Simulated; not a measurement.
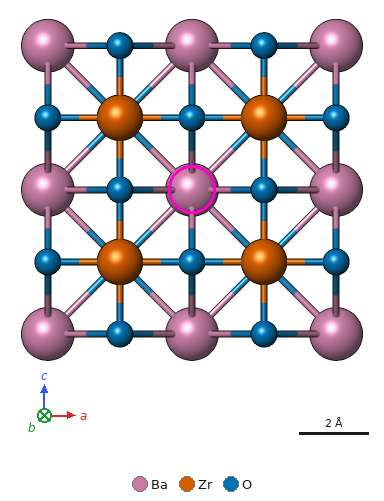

Perfect BaZrO$_{3}$. A ball-and-stick model of the atoms within 6.0 Å of one point, in a slice 4.2 Å thick across the line of sight, seen along the b axis.

Computed with DFT, PBEsol, PAW, plane waves. Settings: plane-wave cutoff 420 eV; k-point mesh 1 × 1 × 1; mesh shifted by (0.25, 0.25, 0.25); collinear spin. Fermi-Dirac smearing of 0.01 eV. A uniform background neutralises the charged cell. The axes drawn are those of the host's conventional cell.

A barium atom is replaced by silicon at the ringed place, in charge state +1. The supercell has 40 sites, and the atoms are relaxed at the host's cell.

Q: How do the neighbours respond?

A: In the host the Ba atom has 12 O at 2.96 Å; the Si atom ends with 3 O at 1.70 Å. Of the host's atoms, an oxygen atom moves furthest from its site, by 0.48 Å. The Si atom itself moves about 1.24 Å from where it was put, the exact value depending on how a shift of the host is counted. The cell's net moment is 1.00 μB.

The relaxed defect, seen from the same direction:

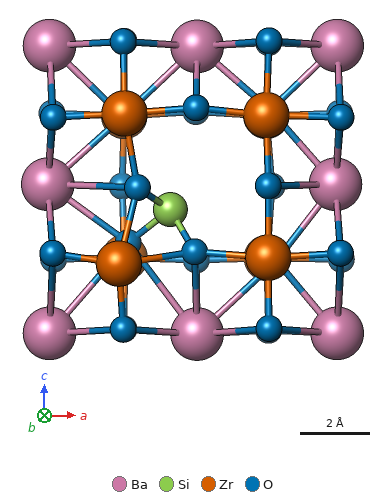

Limits of the set-up: the periodic images lie only 8.4 Å apart, so the values are limited by the cell's size; the cell is charged, on a uniform background, and energies carry no finite-size correction.

A run of the PBEsol relaxation behind this (40 atoms in its input) took 17 s of wall time on one NVIDIA GB200 GPU, with 8 threads of Arm Neoverse V2. Command: `dft run in.yaml --threads 8 --pin off --max-ram 118750MiB --runs-dir r --events-out ev --progress --plain --backend cuda --devices 0, --max-vram 170GiB`. The machine was shared, so the time is rough. The program was a development build.
